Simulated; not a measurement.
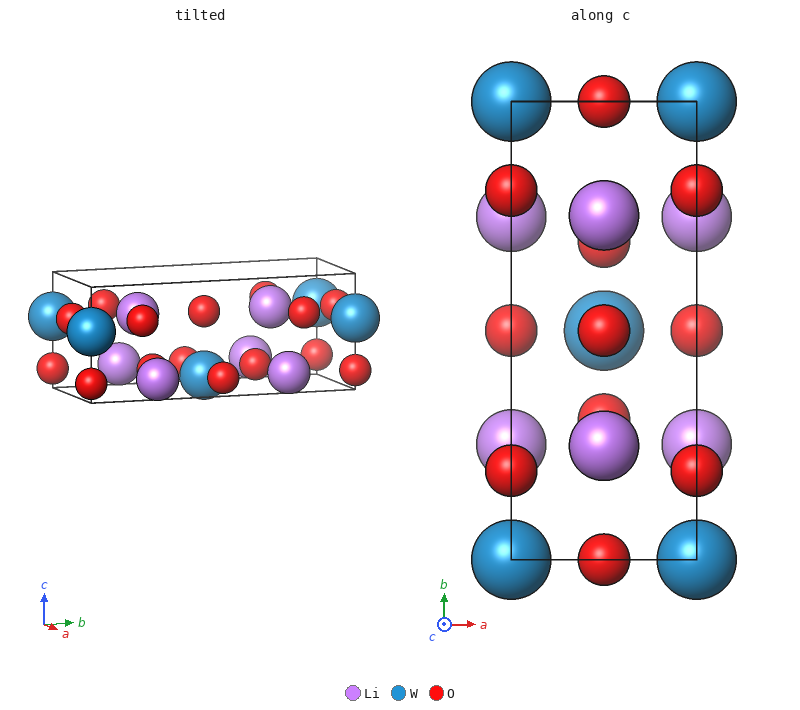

The structure above is drawn in spheres-only style and viewed slightly off an axis and along the c axis. The conventional unit cell is outlined; an atom on or near a face, edge or corner is repeated at each equivalent position.

Li$_{2}$WO$_{4}$, space group Imm2 (No. 44), a = 3.84 Å, b = 9.49 Å, c = 3.97 Å, α = 90.00°, β = 90.00°, γ = 90.00°.

Results below were computed with an electronic-structure code, DFT, r2SCAN+rVV10, plane waves, PAW; the settings were an energy cutoff of 500 eV, k-points about 0.29 Å⁻¹ apart, Fermi-Dirac smearing of 0.03 eV, no spin polarisation.

> Metal or not?

A semiconductor at this level, with a gap of 2.15 eV, indirect; the smallest direct gap is 2.81 eV.

The structure comes from a structure type filled with these elements by a generator (whether the compound takes this form wasn't checked). A relaxation with DFT, r2SCAN+rVV10, plane waves, PAW gave the geometry drawn.

The r2SCAN+rVV10 relaxation behind this (7 atoms in its input) needed 1.9 min on 4 threads of Arm Neoverse V1, with a peak memory of 0.79 GiB. The host was shared, and the program was a development build.
